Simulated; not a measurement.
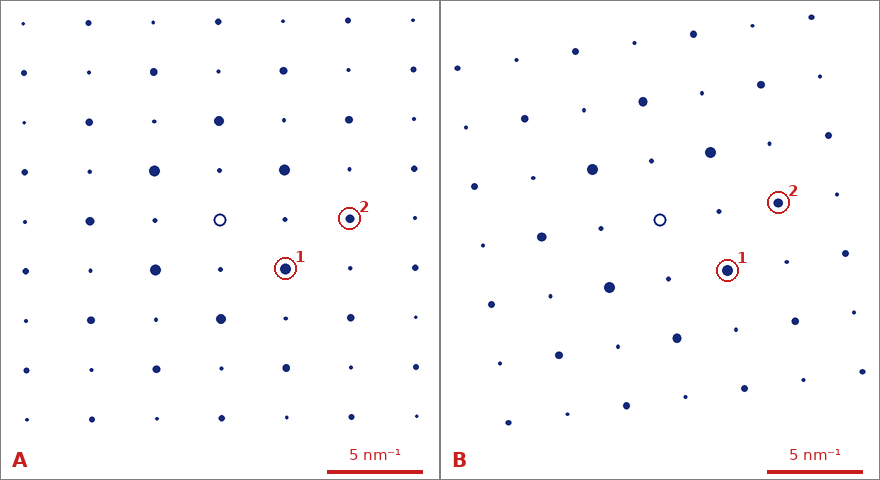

Kinematic electron diffraction patterns (200 kV, B = 0.5 Å², same scale) along [010] of the run's own cell, for the start and the end of one relaxation of MoW with DFT PBE, scalar-relativistic, plane waves, PAW. k mesh 18×18×14. The start is a generated model structure, and the relaxation ends in the nearest stationary point of its symmetry, not necessarily the ground state. Spot 1 is -1 0 -1 and spot 2 is -2 0 0 in both.

Start structure:

```
CELL_PARAMETERS angstrom
2.91379 0.00000 0.00000
0.00000 2.91379 0.00000
0.00000 0.00000 3.81914
ATOMIC_POSITIONS crystal
Mo 0.50000 0.50000 0.50000
W 0.00000 0.00000 0.00000
```

### Which pattern belongs to the start structure, and which to the relaxed one?

A is the start: its cell gives d(1) = 2.317 Å, d(2) = 1.457 Å and an angle of 37.3°. B is the relaxed structure, with d(1) = 2.243 Å (-3.2 %), d(2) = 1.586 Å (+8.9 %) and 45.0°.

### What did the relaxation do to the structure and the energy?

The volume changed by -1.6 % to 15.95 Å³ an atom; the fractional coordinates hardly changed; the space group went from P4/mmm (No. 123) to Pm-3m (No. 221); the free energy fell by 410 meV an atom. Relaxed cell: a = 3.172 Å, b = 3.172 Å, c = 3.171 Å, α = 90.00°, β = 90.00°, γ = 90.00°.

Cost: the PBE cell relaxation behind this (2 atoms in its input) took 67 s on one thread of Intel Xeon Platinum 8581C (Emerald Rapids), with a peak memory of 0.58 GiB. Command: `dft run input.yaml --threads 1 --pin off --max-ram 2560MiB --backend cpu --events-out ev --progress --plain --runs-dir out`. The host was shared with other jobs. The program was a development build.
